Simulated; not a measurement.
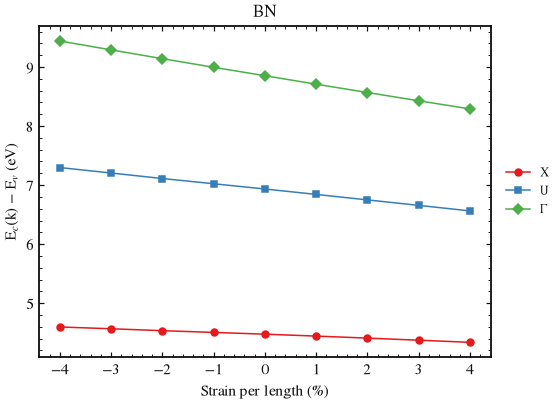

Lowest conduction level at each named k point, counted from the valence-band top at Γ. The names follow the standardised cell of this lattice; in reduced coordinates of the cell that was run, X is (−0.5, −0.5, 0) and U is (−0.375, −0.375, 0.25).

System: zincblende BN, space group F-43m, 2 atoms in the primitive cell, relaxed with r2SCAN; unstrained, cubic a = 3.610 Å. All lengths are scaled by the strain listed; symmetry fixes the atoms. Points keep the names and reduced coordinates of the unstrained primitive cell. Level of theory: PBE, built-in PAW set, no spin polarisation, no spin-orbit coupling, 12×12×12 k mesh, 420 eV cutoff, Fermi-Dirac smearing of 0.02 eV.

Q: How does each level move from −4 % to +4 %?

A: X falls by 0.26 eV, U falls by 0.74 eV and Γ falls by 1.15 eV.

Q: Which of these conduction levels is lowest, and does that change?

A: The lowest is the one at X, over the whole range, so among these points the gap stays indirect.

Q: How fast do the levels move with strain?

A: Straight lines through the points have slopes of −32 at X, −91 at U and −144 at Γ (meV for each 1 % of strain).

The values:
| strain | X (eV) | U (eV) | Γ (eV) |
| --- | --- | --- | --- |
| −4 % | 4.60 | 7.30 | 9.44 |
| −3 % | 4.57 | 7.20 | 9.29 |
| −2 % | 4.54 | 7.11 | 9.14 |
| −1 % | 4.51 | 7.02 | 9.00 |
| 0 % | 4.48 | 6.93 | 8.85 |
| +1 % | 4.44 | 6.84 | 8.71 |
| +2 % | 4.41 | 6.75 | 8.57 |
| +3 % | 4.37 | 6.66 | 8.43 |
| +4 % | 4.34 | 6.56 | 8.29 |

LDA, GGA and most meta-GGA functionals understate gaps. The usual form of BN is layered hexagonal.

Cost: 9 timed runs behind this (PBE single point; inputs of 2 atoms) took 0.58 to 2.7 s of wall time each (median 0.59 s), on 2 to 4 threads of AMD EPYC 7R13 (Zen 3) or Intel Xeon at 2.5 GHz (Skylake/Cascade Lake). Launch command of the longest: `dft run input.yaml --threads 4 --pin off --max-ram 4608MiB --backend cpu --events-out ev --progress --plain --runs-dir out`. The hosts were shared, so the times are rough. The program was a development build.
